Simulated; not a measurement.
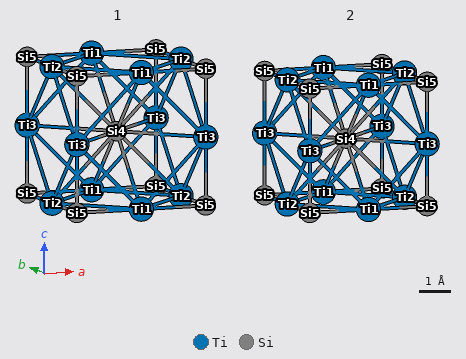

Two geometries of crystalline Ti3Si2 (a generated structure, set up in Pm-3m) (coarse preliminary run), drawn at one scale. One is the start of a relaxation, the other its converged end. The picture is a ball-and-stick view of the cell of the calculation, seen slightly off an axis.

The calculation used DFT PBE, scalar-relativistic, plane waves, PAW. Set-up: plane-wave cutoff 420 eV; k-point mesh 4 × 4 × 4; occupations gaussian; smearing width 0.1 eV; no spin polarisation; cell and atoms relaxed; force threshold 0.04 eV/Å; at most 70 steps.

Which geometry has the lower energy?

Answer. Structure 1 is the relaxed one. No atom moves by more than 0.005 Å relative to the cell. The drawn cell changes as follows: a = b = c 4.139 → 4.551 Å (+9.9 %); the volume changes by +32.9 %. Some distances before and after: Ti1–Ti2 2.927 → 3.218 Å, Ti1–Si4 2.927 → 3.218 Å, Ti1–Si5 2.070 → 2.275 Å. The space group stays Pm-3m (No. 221). Over 5 accepted moves (7 points after the start) the energy falls by 531 meV per atom. All forces vanish by symmetry, so only the cell relaxes. Pressure: 45.89 GPa at the start and 0.07 GPa at the end. At 2 points the geometry stayed and the basis and grid were re-selected for the new cell (energy shift of 6.3 meV per atom at most each time). Cost: 47 s on 1 thread of Intel(R) Xeon(R) Processor @ 2.50GHz (Skylake/Cascade Lake), with other jobs on the host, peak memory 0.38 GiB.

Limits of the set-up: the k-point mesh may be coarse for a cell with partly filled bands.
